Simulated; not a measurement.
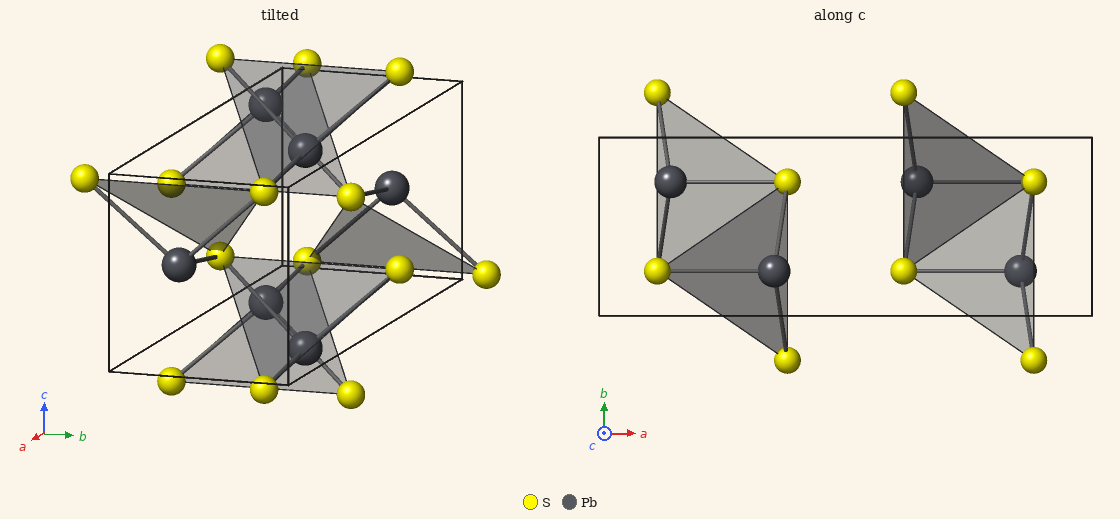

A polyhedral picture of a crystal structure, seen slightly off an axis and along the c axis. The edges of the conventional unit cell are marked. Some neighbours outside the box are added. Cell: a = 11.71 Å, b = 4.24 Å, c = 4.51 Å, α = 90.00°, β = 90.00°, γ = 90.00°.

This is a generated cell, made by putting these elements into a known structure type (the compound may or may not exist in this form), not relaxed. It was run through an electronic-structure code as a DFT input.

Question: Summary of the structure:

Answer: The stoichiometry is PbS. The symmetry is that of Pnma (No. 62), on a primitive orthorhombic lattice. Cell content 4 Pb, 4 S; Z = 4. The neighbours of S are three Pb in a trigonal pyramidal arrangement at about 2.8 to 2.9 Å. Each Pb atom is coordinated by three S in a trigonal pyramidal arrangement at about 2.8 to 2.9 Å. The contacts within bonding distance build PbS layers parallel to (100).

Theory: DFT, PAW plane waves, LDA. Numerical settings: 420 eV cutoff, a 3×6×6 k-point grid, Gaussian smearing of 0.014 eV, no spin polarisation.

Question: Classify it as metallic or gapped, with the value.

Answer: A semiconductor at this level, with a gap of 0.63 eV on the k-mesh.

Question: What does a Bader analysis give?

Answer: Pb +0.86 e; S -0.86 e.

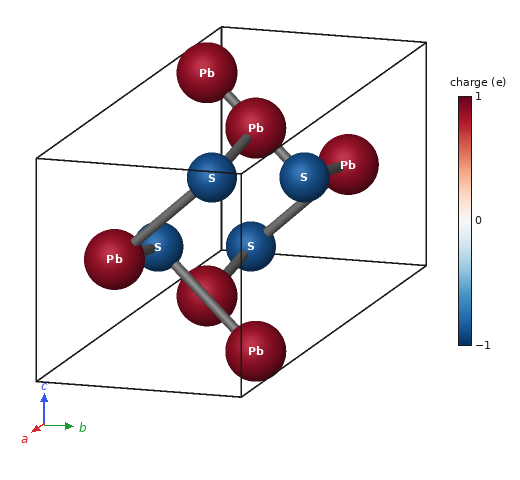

The atoms coloured by those charges. The run's cell of 8 atoms is drawn.

Question: Is this an equilibrium geometry for the method given?

Answer: No. The largest force is 0.71 eV/Å, on S. The pressure is -4.7 GPa, so the cell would contract.

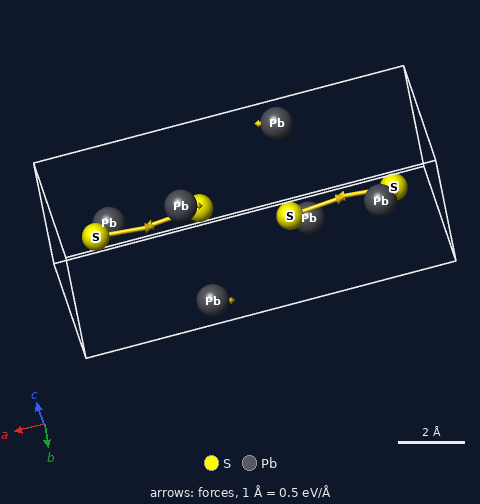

The forces as arrows. The run's cell of 8 atoms is drawn.

The run behind this (8 atoms in its input) took 87 s on one thread (processor not recorded). The program was a development build.
